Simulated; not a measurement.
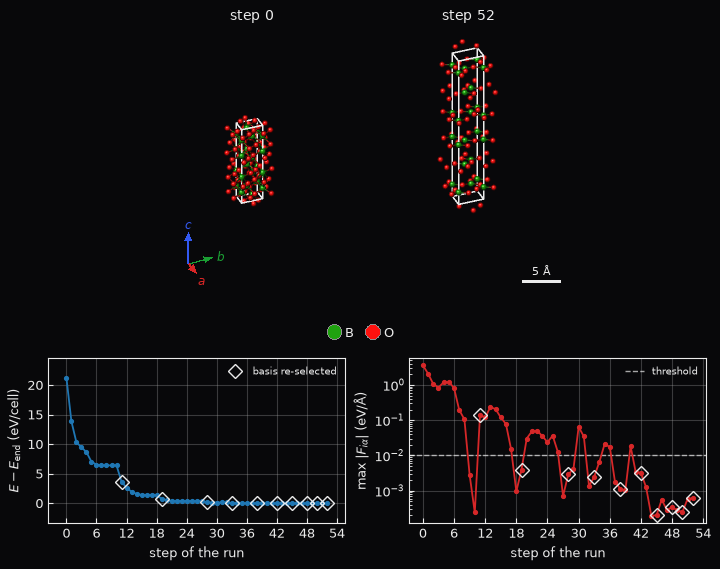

First and last geometry of a relaxation of solid B$_{2}$O$_{3}$ (built on the corundum type), with the history of the run. Style: ball-and-stick. Shown: the conventional cell (3 times the calculation's cell), slightly off an axis. Lengths and directions refer to the drawn axes.

Method: DFT, PBEsol, plane waves, PAW. Set-up: plane-wave cutoff 420 eV; k-point mesh 8 × 8 × 8; occupations fermi dirac; smearing width 0.03 eV; no spin polarisation; cell and atoms relaxed; force threshold 0.01 eV/Å; at most 120 steps.

Read the history and describe the run.

Answer. It converged. The largest moves relative to the cell, 1.19 Å, are those of B atoms. By element the largest moves are B 1.19 Å, O 0.32 Å. The volume changes by +176.7 %, with a = b 3.675 → 4.375 Å (+19.0 %), c 9.997 → 19.527 Å (+95.3 %). Among the contacts that change: B–B 2.099 → 6.482 Å, B–O 1.536 → 3.639 Å, B–B 2.166 → 4.099 Å, B–O 1.421 → 1.371 Å. Bonds break, among them: B–O (1.54 → 3.64 Å). Among the angles between lasting bonds that change: O–B–O 102.6° → 120.0°, B–O–B 119.4° → 134.3°. The space group stays R-3c (No. 167). Over 42 accepted moves (52 points after the start) the energy falls by 21.224 eV per cell of the calculation. Largest force component: 3.6 eV/Å at the start, 0.00061 eV/Å at the end. The pressure goes from 292.01 to 0.01 GPa. The SCF was repeated 10 times at an unchanged geometry on a basis and grid sized afresh for the cell, which shifted the energy by 2.753 eV per cell of the calculation at most.

Timing: the PBEsol relaxation behind this (10 atoms in its input) took 1.9 min on 4 threads of Intel Xeon Platinum 8259CL (Skylake/Cascade Lake), with a peak memory of 0.67 GiB. Launch command: `dft run input.yaml --threads 4 --pin off --max-ram 4608MiB --backend cpu --events-out ev --progress --plain --runs-dir out`. The host was shared, and the program was a development build.
